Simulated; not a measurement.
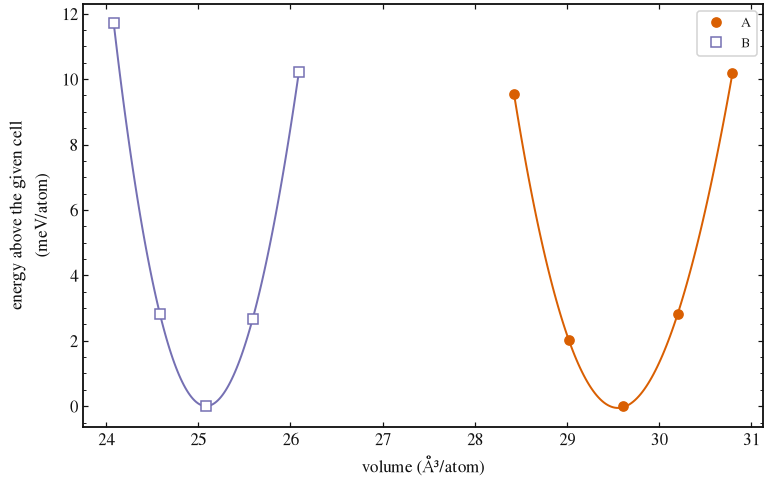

The figure compares two calculations of the energy against volume, each curve from its own zero. The first is for LaAs, space group Fm-3m (No. 225) (cell built by us, not taken from a database).

The cell holds 2 atoms.

Method: plane-wave density functional theory, PAW datasets, Gaussian smearing 0.05 eV: equation of state, the given cell scaled in volume with shape and atoms relaxed at each volume (as far as symmetry leaves them free); third-order Birch-Murnaghan fit. Level: HSE06, no spin polarisation.

| setting | value |
| --- | --- |
| PAW set | soft_2 |
| wave cutoff | 420 eV |
| k mesh | 6×6×6 |

In the second, As is replaced by S on all its sites, which gives LaS in the same structure.

**Which of A and B is the second calculation, and what did the change do?**

B. The equilibrium volume falls from 29.55 to 25.09 Å³/atom (−15 %) and the bulk modulus rises from 67.2 to 87.1 GPa (+30 %).

For LaAs, limits of the calculation: stress loosely converged; the mesh of this hybrid run is coarse for a metal.

For LaS, limits of the calculation: filled bands differ between k-points; stress loosely converged; the mesh of this hybrid run is coarse for a metal.

V0 and the bulk modulus come from third-order Birch–Murnaghan fits.

Run times: 10 of the runs behind this (HSE06 single point; inputs of 2 atoms) took 19 s to 3.1 min of wall time each (median 23 s), on 4 threads of AMD EPYC 7B13 (Zen 3) or Intel Xeon Platinum 8259CL (Skylake/Cascade Lake). Launch command: `dft run input.yaml --threads 4 --pin off --max-ram 8192MiB --backend cpu --events-out ev --progress --plain --runs-dir out`. The hosts were shared, and the program was a development build.
